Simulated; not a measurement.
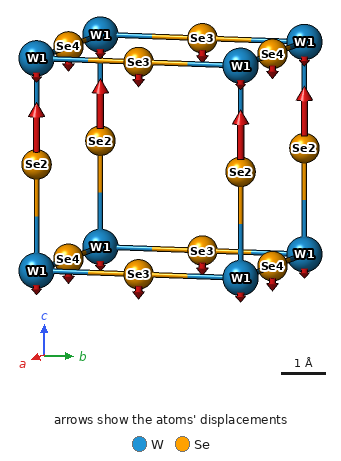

One vibrational mode of a crystal of WSe$_{3}$ (a generated structure) at the zone centre. Displacements are drawn as red arrows; their common scale and sign are arbitrary. Style: ball-and-stick. Shown: the cell of the calculation, from a free direction.

Level of theory: DFT PBE, scalar-relativistic, plane waves, PAW. Settings: plane-wave cutoff 420 eV; k-point mesh 8 × 8 × 8; occupations fermi dirac; smearing width 0.15 eV; no spin polarisation.

The frequencies depend somewhat on the k-mesh and the smearing.

Describe the mode and give its frequency.

Answer. This is the T₁u mode (triply degenerate; one member of the set is drawn) at 223 cm⁻¹, the highest optical level (1 lower level is imaginary, so the structure is unstable), infrared-active by symmetry. All motion is along c; of the bonds it mainly stretches Se–W, some lengthening while others shorten; the kinetic energy is shared as Se 92 %, W 8 %. In this calculation the crystal has no gap, so free carriers would screen its infrared response.

Timing: the PBE phonon run behind this took 5.1 min on 4 threads of Arm Neoverse V1, with a peak memory of 1.7 GiB. Command: `dft run input.yaml --threads 4 --pin off --max-ram 12288MiB --backend cpu --events-out ev --progress --plain --runs-dir out`. The host was shared, so the time is rough. The program was a development build.
